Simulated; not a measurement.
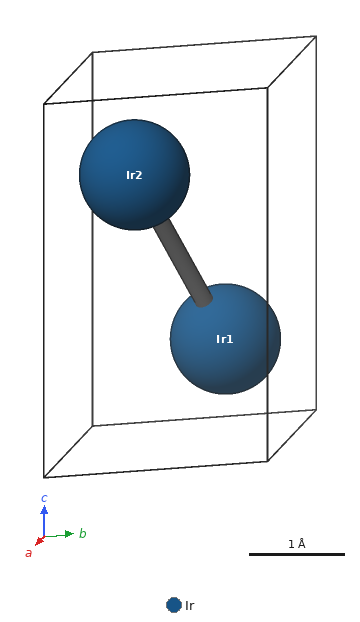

Fig. 1: The structure (ball-and-stick view of the cell of the calculation, seen slightly off an axis; atoms are numbered from 1 in the order of the input). An atom can appear more than once, as a periodic image. Near neighbours in the periodic cell (some may lie outside the picture): Ir has 12 Ir at 2.47 to 2.48 Å.

## Mending a single-point calculation on Ir

System: Ir (P6₃/mmc, 2 atoms in the cell).
Method of run 1: DFT, PBEsol, all-electron LAPW.

Text and figures count atoms from 1; the logs count them from 0 in places.

The input, run 1:
```yaml
crystal:
  lattice:
    - [2.4781325599, 0.0, 0.0]
    - [-1.23906628, 2.1461257508, 0.0]
    - [0.0, 0.0, 4.0362814768]
  atoms:
    - { symbol: Ir, position: [0.3333333333, 0.6666666667, 0.25] }
    - { symbol: Ir, position: [0.6666666667, 0.3333333333, 0.75] }
kpoints:
  mp_grid: { grid: [24, 24, 14] }
scf:
  occupations: { method: fermi_dirac, width: 0.08 }
hamiltonian:
  xc: pbesol
  pseudopotentials: { kind: all_electron, lapw: { basis_error: 0.001 } }
output:
  forces: true
  stress: true
  eigenvalues: true
  populations: true
accuracy: medium
```

Command:
```bash
dft run input.yaml --threads 1 --pin off --max-ram 2048MiB --backend cpu --events-out ev --progress --plain --runs-dir out
```

Hardware: 1 thread of Arm Neoverse V1, 112 GiB of memory available, shared host.

Output (run 1):
```
Ir: projections on atomic orbitals take those of the free atom 1s2 2s2 2p6 3s2 3p6 3d10 4s2 4p6 4d10 4f14 5s2 5p6 5d7 6s2, of charge +0.00 (hamiltonian.pseudopotentials.projection_atoms)
LAPW: plane waves up to 9.671 Å⁻¹, error target 1.0e-3 eV per atom; small_component_spin mean_spin; Ir in spheres of 1.237 Å, 47 of its electrons in bands, Dirac shells [] (how accurate: hamiltonian.pseudopotentials.lapw.basis_error, Limitations)
Engine: dft, aarch64-unknown-linux-gnu
Pseudopotentials: kind: all_electron
Pseudopotential: Ir, LAPW, valence charge 47, lapw/all_electron/scalar/gaussian/Ir, Koelling and Harmon's equation, gaussian nucleus
Functional definition: PBEsol
  exchange = pbesol_x
  correlation = pbesol_c
name one with --spill-dir DIR, on a local disk that has 367.2 MiB free on top of a fifth of its size, which is kept free (a 1 TiB disk: 205.16 GiB free)
with nothing else changed it takes a maximum of at least 2.10 GiB, with nothing to spare, and 2.31 GiB leaves up to a tenth: --max-ram 2.31GiB where that set the maximum, else more of the term that did, and with no share typed, where 2.31 GiB is over 0.88 of the host's memory or its container's limit, a share of 0.88 or more that holds the maximum too (--max-ram-frac F), where one does; The budget is ten elevenths of this run's memory maximum, which was set by `override`, `--max-ram`. Only more of that lifts it, as far as the next of its terms, where there is one: `probe`, the memory found free on the host or within its container's limit (plus what this process already holds); `hard-limit-fraction`, `--max-ram-frac`'s share of the host's memory or its container's limit, at most the whole. Or run on fewer --threads (every phase holds memory for each worker), or reduce the deck (k-points, bands, cutoff, basis.xc_grid; a resume cannot: its deck is fixed); --dry-run prints the memory plan (there is none under scf.eigensolver.kind: dense, nor of a phonons: deck that is refused for the q-mesh of its integrals; under relax.cell it leaves out what runs after the relaxation; the manual's page Python interface lists what else it leaves out, under The engine at run.memory_plan())
```

What went wrong, and how is the input to be mended?

Settings chosen away from the usual ones: accuracy = "medium", kpoints.mp_grid.grid = [24, 24, 14]. The program refused the input: “memory limit exceeded: the `scf loop` phase needs 2.10 GiB against the run's memory maximum of 2.00 GiB; largest carriers: full-potential states 0.87 GiB, full-potential basis 0.45 GiB, wavefunctions 0.34 GiB, unmodelled-tail allowance 0.28 GiB, full-potential band sums 0.12 GiB; a smaller basis.ecutwfc or, where none is typed, a larger hamiltonian.pseudopotentials.lapw.basis_error lowers the `full-potential` rows, and so do fewer k-points and bands; a later phase of this entry needs more than this one
”

A run of the same system that converges differs from this input as follows (lines with − go, lines with + come):
```diff
-  mp_grid: { grid: [24, 24, 14] }
+  mp_grid: { grid: [16, 16, 9] }
-accuracy: medium
```

Output, shortened to warnings, some set-up lines, iterations and results (run 2):
```
Basis set: ecut = 356.3586132020668 eV, 313 PW (Γ), exchange–correlation at level 2
Symmetry: 24 space group operations
k-points: 150 of 2304
Initial density: superposition of atomic densities (chi_scale 0.1, normalization cell)
[...]
SCF iter   1: F=—  HF=-969776.096959 eV  |F-HF|=—  |Δ(HF+E_count)|=         —  Δρ=2.27e-2  dr2=3.57e-2  ethr=3.78e-5  ⟨swp⟩=3.1  Hψ=54335  notcnv=0
SCF iter   2: F=—  HF=-969776.002170 eV  |F-HF|=—  |Δ(HF+E_count)|=   9.48e-2  Δρ=1.14e-2  dr2=1.29e-2  ethr=3.78e-5  ⟨swp⟩=2.0  Hψ=24769  notcnv=0
SCF iter   3: F=—  HF=-969775.997455 eV  |F-HF|=—  |Δ(HF+E_count)|=   4.71e-3  Δρ=7.41e-3  dr2=6.19e-3  ethr=1.37e-5  ⟨swp⟩=2.0  Hψ=24718  notcnv=0
SCF iter   4: F=—  HF=-969775.996577 eV  |F-HF|=—  |Δ(HF+E_count)|=   8.78e-4  Δρ=3.34e-3  dr2=1.61e-3  ethr=6.59e-6  ⟨swp⟩=2.0  Hψ=24718  notcnv=0
SCF iter   5: F=—  HF=-969775.996247 eV  |F-HF|=—  |Δ(HF+E_count)|=   3.30e-4  Δρ=7.95e-4  dr2=1.02e-4  ethr=1.09e-7  ⟨swp⟩=2.0  Hψ=42236  notcnv=0
SCF iter   6: F=—  HF=-969775.996226 eV  |F-HF|=—  |Δ(HF+E_count)|=   2.11e-5  Δρ=1.49e-4  dr2=2.27e-6  ethr=1.09e-7  ⟨swp⟩=2.0  Hψ=24718  notcnv=0
SCF iter   7: F=—  HF=-969775.996226 eV  |F-HF|=—  |Δ(HF+E_count)|=   9.34e-8  Δρ=3.32e-5  dr2=1.90e-7  ethr=2.42e-9  ⟨swp⟩=2.0  Hψ=24718  notcnv=0
SCF iter   8: F=-969775.996226 eV  HF=-969775.996226 eV  |F-HF|=5.59e-9  |Δ(HF+E_count)|=   1.41e-8  Δρ=1.14e-5  dr2=2.31e-8  ethr=2.02e-10  ⟨swp⟩=2.0  Hψ=24718  notcnv=0
SCF 1 converged in 8 iterations: F = -969775.996226 eV  dr2 = 2.31e-8
SCF converged after 8 iterations
Free energy (F): -969775.996226 eV
Harris-Foulkes:  -969775.996226 eV  (|F-HF|=5.59e-9)
Internal energy: -969775.963899 eV  (E = F + TS)
E sigma→0 (E₀):  -969775.980062 eV
Entropy (-TS):   -0.032326 eV (-16.163 meV/atom)
Fermi energy:    44.228435 eV
--- Per-component energies (eV) ---
  E_band       = -10186.028695
  E_kinetic    = 1097325.160782
  E_xc         = -18690.234665
  E_electrostatic = -2048410.890017  (all electrons and nuclei)
  E_smearing   = -0.032326  (= −TS)
  E_closure    = 0.000000  (closes the sum)
  E_atoms      = -969759.074522  (free atoms, spherical and without spin; not in F)
  Σ components = -969775.996226   (vs F -969775.996226, Δ=0.00e0)
  Basis errors (estimates in eV, not in F): energy 2.2e-4 per atom: plane waves 2.0e-4 (1.0e-4 summed), levels above the bands 1.7e-117, relativity 1.3e-8, radial functions 1.3e-5, core shells 8.0e-8; eigenvalues (radial functions only) 3.6e-6; not estimated: angular momenta, meshes, grids; target …
--- Forces (eV/Å), atoms counted from 1 ---
  atom   1  Ir     0.00000000     0.00000000     0.00000000
  atom   2  Ir     0.00000000    -0.00000000     0.00000000
  max |Σ_I F_I| component: 3.70e-17 eV/Å
--- Stress (GPa, compression-positive) ---
      204.861721       0.000000       0.000000
        0.000000     204.861721       0.000000
        0.000000       0.000000     204.777629
  P = ⅓ Tr σ = 204.8337 GPa (2048.337 kbar)
--- Löwdin populations: 2 sites ---
  site symbol       q [e]
     0     Ir     76.8138
     1     Ir     76.8138
  spilling = 0.002418 (of n_electrons = 154.000000)
```

The two runs side by side:

| quantity | run 1 | run 2 |
| --- | --- | --- |
| outcome | refused | converged |
| free energy per atom (eV) | – | −484887.9981 |
| pressure (GPa) | – | 204.83 |
| volume per atom (Å³) | – | 10.73 |
| largest force (eV/Å) | – | 0.000 |
| SCF iterations | – | 8 |
| irreducible k-points | – | 150 |
| plane waves at Γ | – | 313 |

Notes on run 2: Spin–orbit coupling is left out, which matters for Ir. The cell is under a pressure of 205 GPa at this level, so it is not at its equilibrium volume.
